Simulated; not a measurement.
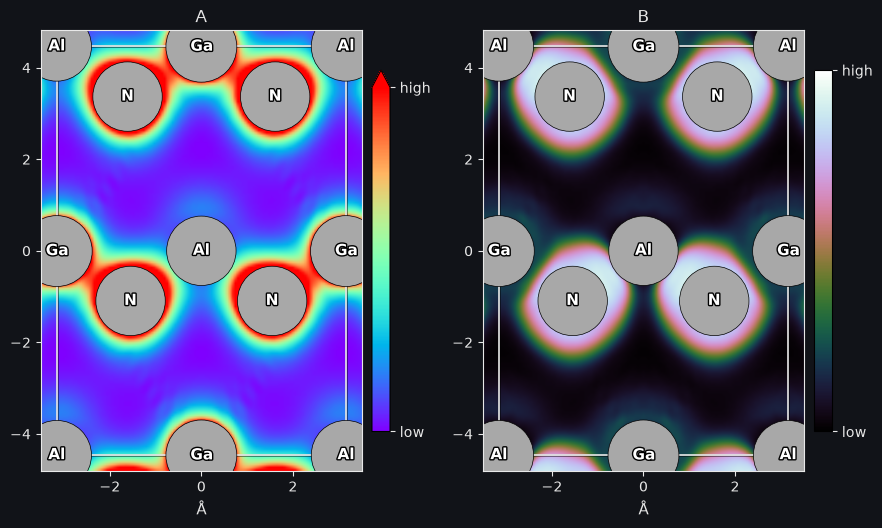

AlGa$_{3}$N$_{4}$: 2 fields on the (100) plane of the conventional cell, with unlabelled colour scales. Grey discs cover the atomic cores.

Space group Amm2; started from the ordered alloy on zincblende lattice prototype, which need not be the ambient phase.

All numbers below come from DFT, r2SCAN, plane waves, PAW.

**The panels show electron localisation function and valence pseudo-density in some order. Assign them.**

Panel A: valence pseudo-density. Panel B: electron localisation function. From the grid: Al–N (1.89 Å): ρ at the midpoint is about 0.7 e/Å³; the ELF peaks at about 0.90 between the atoms (a shared but strongly polarised pair). Ga–N (1.95 Å): the density is about 0.75 e/Å³ at the midpoint; the ELF peaks at about 0.85 in the valence shell of N, 0.7 Å from its nucleus, and is about 0.50 at the midpoint.

Timing: the r2SCAN relaxation behind this (8 atoms in its input) needed 43 s on 2 threads of AMD EPYC 7R13 (Zen 3), with a peak memory of 0.69 GiB. The host was shared with other jobs. The program was a development build.
